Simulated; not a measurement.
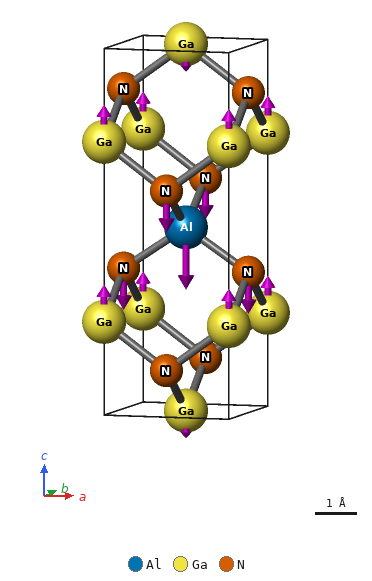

One vibrational mode of a crystal of AlGa3N4 (a generated structure) at the zone centre. Displacements are drawn as purple arrows; their common scale and sign are arbitrary. A ball-and-stick model of the cell of the calculation, seen slightly off an axis.

These are results of an electronic-structure code, DFT PBE, scalar-relativistic, plane waves, PAW, not measurements. Settings: plane-wave cutoff 420 eV; k-point mesh 8 × 8 × 4; occupations fixed; no spin polarisation.

Frequencies are those without the non-analytic (LO–TO) term.

### Give the symmetry, activity and frequency of this mode.

This is the B₂ mode at 399 cm⁻¹, optical level 6 of 14, counted from below, infrared- and Raman-active by symmetry. All motion is along c; the kinetic energy is shared as Ga 44 %, Al 39 %, N 17 %. Its infrared intensity is 2 (D/Å)²/amu.

Timing: a run of the PBE phonon calculation behind this took 40 min of wall time on one thread of Intel Xeon Platinum 8259CL (Skylake/Cascade Lake), with a peak memory of 2 GiB. The host was shared, and the program was a development build.
